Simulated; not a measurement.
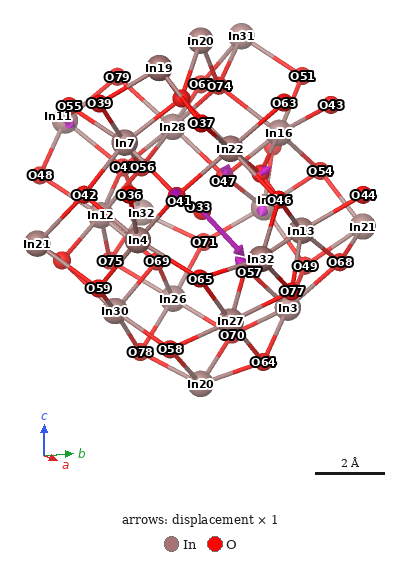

A relaxation of a defect cell of composition In32O48. The starting structure is drawn; purple arrows show the displacements, at their true length.

The picture is a ball-and-stick view of the atoms within 5.8 Å of the atom that moves most (axes of the cell of the calculation (origin shifted)), seen slightly off an axis.

Computed with DFT, PBEsol, PAW, plane waves. Set-up: plane-wave cutoff 420 eV; k-point mesh 1 × 1 × 1; mesh shifted by (0.25, 0.25, 0.25); no spin polarisation; atoms relaxed in a fixed cell; force threshold 0.03 eV/Å; at most 80 steps.

Atoms of which element are displaced furthest, and by how much?

Answer. Oxygen: up to 1.94 Å, against 1.17 Å for indium.

What did the optimiser do to the structure, and how much energy did it gain?

Answer. The largest move is that of an O atom, 1.94 Å along [0 1 −1]. Largest moves by element: O 1.94 Å, In 1.17 Å. The cell stays as it was. Some distances before and after: In–O 3.893 → 2.063 Å, In–O 3.854 → 2.678 Å, In–O 2.209 → 3.124 Å, In–O 2.194 → 2.882 Å. New near contacts form, among them: In–O (3.89 → 2.06 Å), O–O (2.15 → 1.46 Å). Near contacts open, among them: In–O (2.19 → 2.88 Å), In–O (2.21 → 3.12 Å). Among the angles between lasting bonds that change: O–In–O 80.4° → 107.2°, O–In–O 79.8° → 104.5°, In–O–In 126.3° → 148.4°. The energy falls by 15.794 eV per cell of the calculation in 24 geometry steps. The largest force component goes from 8.3 to 0.027 eV/Å. Cost: 22 s on 1 × NVIDIA GB200 with 8 threads of Arm Neoverse-V2, peak memory 1.9 GiB.
